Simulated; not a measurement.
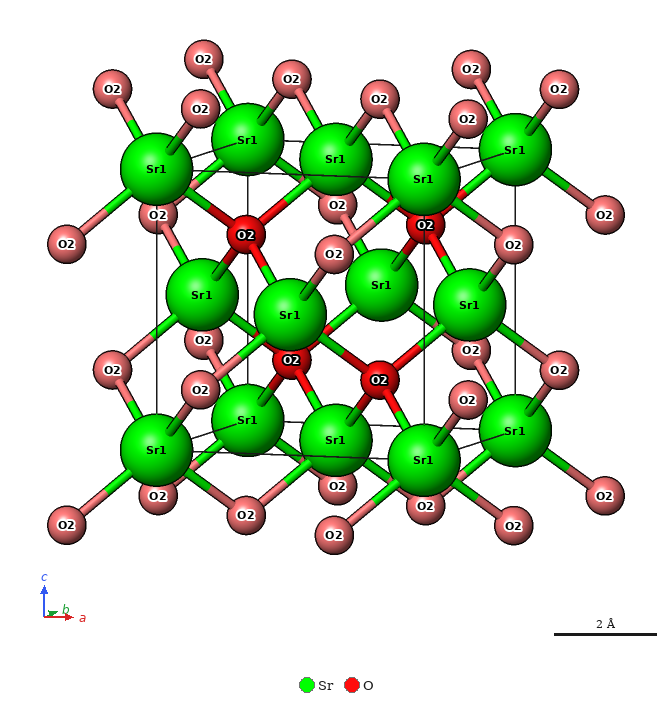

**Figure 1.** The structure as given in the input (ball-and-stick view of the cell 4 times as large as that of the calculation, set on its symmetry axes, seen slightly off an axis; neighbours outside the cell are drawn fainter; atoms are numbered from 1 in the order of the input). Near neighbours in the crystal (not all of them lie inside the picture): Sr has 4 O at 2.42 Å; O has 4 Sr at 2.42 Å.

Wannier-function calculation of SrO

System: SrO (F-43m, 2 atoms in the cell).
Method: maximally localised Wannier functions of PBE bands, plane waves, PAW, no spin polarisation.

The structure was built on a prototype by a generator. The geometry comes from this level: r2SCAN. It belongs to a series of runs on one base structure; here: anion s p. Figures and captions count atoms from 1; the log counts them from 0 in places.

**Log**
```
scf.n_extra_bands = 6 over 8 filled bands (N_el = 16.0): the run solves 14 bands
Engine: dft, aarch64-unknown-linux-gnu
Pseudopotentials: kind: paw
Pseudopotential: Sr, paw, valence charge 10, recommended cutoff 420 eV (normal), Sr.paw
Pseudopotential: O, paw, valence charge 6, recommended cutoff 420 eV (normal), O.paw
Functional definition: PBE
  parameter kappa = 0.804
  parameter beta = 0.06672455060314922
  exchange = pbe_x(kappa = kappa, mu = beta*pi^2/3)
  correlation = pbe_c(beta = beta)
Crystal: 2 atoms, lattice volume = 43.542 Å³
Basis set: ecut = 420 eV, 869 PW (Γ)
Bands: 14, of which v1, the nominal top of the filled ones, is band 8 counted from 1 (7 counted from 0)
Symmetry: 24 space group operations
Space group: F-43m (ITA 216), of the structure as read, at distance tolerance 3.5e-5 Å
k-points: 16 of 216 (time reversal used)
Non-local potential: Sr, projectors of the file, l = 0: 3, l = 1: 2, l = 2: 2
Non-local potential: O, projectors of the file, l = 0: 2, l = 1: 2, l = 2: 1
PAW form: soft (Blöchl's): semilocal exchange-correlation on the pseudo side does not see the compensation charge
PAW one-centre angular grid: Sr, 110 points (default); XC on 64 Gauss nodes
PAW one-centre angular grid: O, 110 points (default); XC on 64 Gauss nodes
Initial density: superposition of atomic densities (neutral atoms: chi_scale 0, normalization atom), corrected by the library's trained network
Initial wavefunctions: pseudopotential atomic-orbital guess
Functional: x = pbe(κ = 0.804, μ = 0.2195149727645171), c = pbe(β = 0.06672455060314922)
SCF iter   1: F=—  HF=-4114.338684 eV  |F-HF|=—  |Δ(HF+E_count)|=         —  Δρ=1.78e-3  dr2=1.76e-3  ethr=1.77e-3  ⟨swp⟩=6.3  Hψ=1364  notcnv=0  defer=59
preconditioner: auto → none  [insulator: Δε(μ)=2.540 eV  Ē_g=16.636 eV  n_scr=14 (ndim 8)  ℏωp=21.1 eV  f_vac=0.085  ε∞_Penn≈2.6]
SCF iter   2: F=—  HF=-4114.339754 eV  |F-HF|=—  |Δ(HF+E_count)|=   1.07e-3  Δρ=2.36e-3  dr2=1.94e-3  ethr=1.10e-5  ⟨swp⟩=2.9  Hψ=512  notcnv=0  defer=61
SCF iter   3: F=—  HF=-4114.339466 eV  |F-HF|=—  |Δ(HF+E_count)|=   2.88e-4  Δρ=3.85e-4  dr2=4.75e-5  ethr=1.10e-5  ⟨swp⟩=2.0  Hψ=275  notcnv=0  defer=61
SCF iter   4: F=—  HF=-4114.339630 eV  |F-HF|=—  |Δ(HF+E_count)|=   1.64e-4  Δρ=7.02e-5  dr2=2.66e-6  ethr=2.97e-7  ⟨swp⟩=2.0  Hψ=336  notcnv=0  defer=60
iter 5 did not close the SCF: its close was put off for the readings that it lacked (scf_convergence_deferred on its scf_iter line)
SCF iter   5: F=-4114.339634 eV  HF=-4114.339634 eV  |F-HF|=8.82e-8  |Δ(HF+E_count)|=   3.55e-6  Δρ=1.57e-5  dr2=6.05e-8  ethr=1.66e-8  ⟨swp⟩=2.2  Hψ=267  notcnv=0  defer=61
SCF iter   6: F=-4114.339634 eV  HF=-4114.339634 eV  |F-HF|=1.31e-9  |Δ(HF+E_count)|=   1.26e-7  Δρ=1.43e-6  dr2=8.32e-10  ethr=3.78e-10  ⟨swp⟩=8.8  Hψ=1401  notcnv=0
SCF 1 converged in 6 iterations: F = -4114.339634 eV  dr2 = 8.32e-10
  greatest PAW one-centre occupation: 0.987 electrons in one spin orbital (limit 2), on the Sr atom at site 0 (counted from 0), in its partial waves of l = 0
NSCF: frozen V_eff on 62 k-points
NSCF: frozen V_eff on 10 k-points
the Wannier pass solved 10 of the 64 points of its mesh, and has the states at the others by symmetry: states obtained by the crystal's operations at points that were solved too leave a residual of 2.54e-13 eV (read by the count's bands and the next), within 6.67e-6 eV
SCF converged after 6 iterations
Free energy (F): -4114.339634 eV
Harris-Foulkes:  -4114.339634 eV  (|F-HF|=1.31e-9)
Internal energy: -4114.339634 eV  (E = F + TS)
E sigma→0 (E₀):  -4114.339634 eV
Fermi energy:    5.200969 eV
--- Per-component energies (eV) ---
  E_band       = -99.202701
  E_kinetic    = 422.404582
  E_local      = -1077.868029  (includes V_loc(G=0)·N_el)
  E_nonlocal   = 250.055595
  E_hartree    = 320.279250
  E_xc         = -248.915584
  E_vxc        = -258.520560  (∫ρ·V_xc dr)
  E_paw        = -2852.339138  (= ΣΔE_a)
  E_vpaw       = -75.835665  (= ΣTr[D̂ρ^β])
  E_aug_tail   = 0.002396  (compensation charges beyond the density's cutoff)
  E_ewald      = -927.958707
  E_smearing   = -0.000000  (= −TS)
  E_closure    = 0.000000  (closes the sum)
  Σ components = -4114.339634   (vs F -4114.339634, Δ=0.00e0)
--- Band table (eV; the first three rows and the last of 16) ---
  k-point 0: bands = ["-26.9532", "-9.5679", "-8.8437", "-8.8437", "-8.8437", "4.3595", "4.3595", "4.3595", "7.7225", "13.2764", "13.2764", "14.5728", "14.5728", "14.5728"]
  k-point 1: bands = ["-26.9380", "-10.0765", "-8.8659", "-8.8659", "-8.3941", "4.2234", "4.4475", "4.4475", "8.5658", "12.8280", "12.8280", "14.0196", "15.1188", "15.1188"]
  k-point 2: bands = ["-26.9076", "-10.6393", "-8.9096", "-8.9096", "-7.9654", "4.3097", "4.6054", "4.6054", "9.9287", "12.6655", "12.6655", "13.0299", "15.3223", "15.3223"]
  k-point 15: bands = ["-26.8721", "-10.9910", "-9.1716", "-9.0770", "-7.4269", "4.1550", "4.8654", "5.2010", "9.7930", "10.9100", "13.9356", "14.8575", "15.9677", "16.9324"]
Wannier search: line search 1 of at most 3000: gauge-dependent spread (as the search counts it) 0.4968628 Å², largest recent change 3.5e-3 Å² and fall left 5.2e-6 Å² against conv_tol 1.0e-8 Å², 0 stops escaped
```

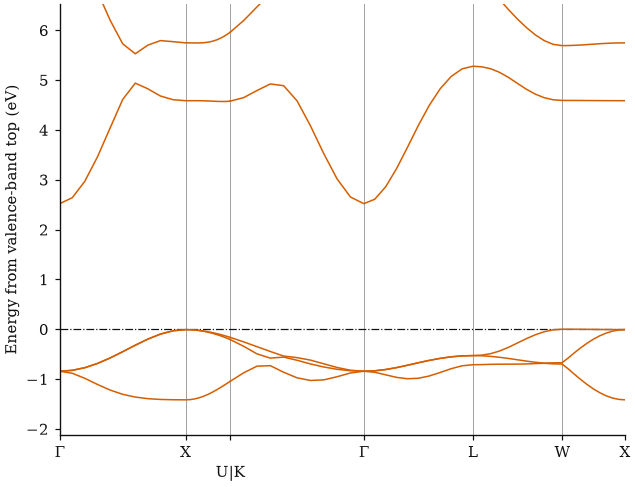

**Figure 2.** Band structure along Γ–X–U|K–Γ–L–W–X, with energies from the valence-band top. There is a gap of 2.52 eV on this path, indirect, from W to Γ.

The run was set up as follows.

**Input**
```yaml
crystal:
  lattice:
    - [0.0, 2.7922805169, 2.7922805169]
    - [2.7922805169, 0.0, 2.7922805169]
    - [2.7922805169, 2.7922805169, 0.0]
  atoms:
    - { symbol: Sr, position: [0.0, 0.0, 0.0] }
    - { symbol: O, position: [0.25, 0.25, 0.25] }
kpoints:
  mp_grid: { grid: [6, 6, 6] }
  band_path:
    path:
      - [[0.0, 0.0, 0.0], [-0.5, -0.5, -1.40510111413e-33], [-0.375, -0.375, 0.25]]
      - [[-0.375, -1.179166583116e-17, 0.375], [0.0, 0.0, 0.0], [-7.861110554107e-18, -7.861110554107e-18, 0.5], [-0.5, -0.25, 0.25], [-0.5, -0.5, -1.40510111413e-33]]
    npoints: 10
hamiltonian:
  xc: pbe
scf:
  occupations: { method: fixed }
  n_extra_bands: 6
output:
  forces: false
  stress: false
  eigenvalues: true
  wannier:
    kmesh: [4, 4, 4]
    projections: [{ species: O, l: s }, { species: O, l: p }]
    minimise: true
    write_hr: true
    conv_tol: 1.0e-08
    max_iter: 3000
```

**File wannier.win**
```
! dft wannier90 interface
! projections by site (counted from 0) and shell: 1 2S, 1 2P
! states of the run's bands (counted from 1): 2-2, 6-8
! their least projectability: 0.4834
num_bands = 4
num_wann  = 4
num_iter  = 2000
conv_tol = 1e-8
conv_window = 5
guiding_centres = true
write_hr = true

begin unit_cell_cart
Ang
                      0.0             2.7922805169             2.7922805169
             2.7922805169                      0.0             2.7922805169
             2.7922805169             2.7922805169                      0.0
end unit_cell_cart

begin atoms_frac
Sr                       0.0                      0.0                      0.0
O                       0.25                     0.25                     0.25
end atoms_frac

mp_grid = 4 4 4
```

Command:
```bash
dft run input.yaml --threads 4 --pin off --max-ram 3686MiB --backend cpu --events-out ev --progress --plain --runs-dir out
```

**Key numbers**

| quantity | value |
| --- | --- |
| outcome | converged |
| space group (tolerance 0.01 Å) | F-43m (216) |
| electrons treated | 16 |
| free energy | −4114.3396 eV |
| total spread of the Wannier functions | 6.205 Å² |
| Fermi energy | 5.201 eV |
| gap on the k-point mesh | 2.52 eV |
| hardware | 4 threads of Arm Neoverse N1, 98 GiB of memory available, shared host |
| wall time | 1.9 s (CPU time 5.7 s) |
| peak memory | 0.27 GiB |
